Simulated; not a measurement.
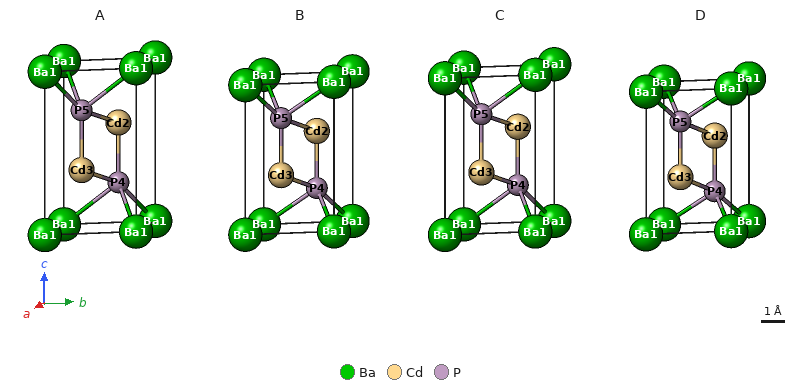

4 geometries from one relaxation of crystalline BaCd2P2 (built on the CaAl2Si2 type type), in shuffled order. A ball-and-stick model of the cell of the calculation, seen slightly off an axis.

All numbers below come from an electronic-structure code, DFT, PBEsol, plane waves, PAW. Set-up: plane-wave cutoff 420 eV; k-point mesh 6 × 6 × 4; occupations fermi dirac; smearing width 0.03 eV; no spin polarisation; cell and atoms relaxed; force threshold 0.01 eV/Å; at most 120 steps.

Put them in the order of the run, from the start to the converged end.

Answer. D, B, C, A. They are steps 0, 1, 2, 8, at +2.216 eV per cell of the calculation, +0.602 eV per cell of the calculation, +0.121 eV per cell of the calculation relative to the last. Over 6 accepted moves (8 points after the start) the energy falls by 2.216 eV per cell of the calculation. Largest force component: 0.61 eV/Å at the start, 0.0065 eV/Å at the end. The pressure goes from 28.63 to 0.00 GPa. At 2 points the geometry stayed and the basis and grid were re-selected for the new cell (energy shift of 25.8 meV per cell of the calculation at most each time). The largest moves relative to the cell, 0.19 Å, are those of P4 and P5. P5 goes along −c. By element the largest moves are P 0.19 Å, Cd 0.01 Å. Ba stays in place. The drawn cell changes as follows: a = b 4.073 → 4.369 Å (+7.3 %), c 6.517 → 7.463 Å (+14.5 %); the volume changes by +31.8 %. Some distances before and after: Ba1–P4 2.824 → 3.205 Å, Ba1–Cd2 3.368 → 3.734 Å, Cd2–P4 2.542 → 2.732 Å, Cd2–P5 2.500 → 2.639 Å. Among the angles between lasting bonds that change: P4–Ba1–P5 87.7° → 94.1°, P4–Ba1–P4 92.3° → 85.9°, P4–Cd2–P5 109.8° → 107.1°. The space group stays P-3m1 (No. 164).

Time and hardware: the PBEsol relaxation behind this (5 atoms in its input) took 14 s on 2 threads of AMD EPYC 7R13 (Zen 3), with a peak memory of 0.61 GiB. Launch command: `dft run input.yaml --threads 2 --pin off --max-ram 29491MiB --backend cpu --events-out ev --progress --plain --runs-dir out`. The host was shared with other jobs. The program was a development build.
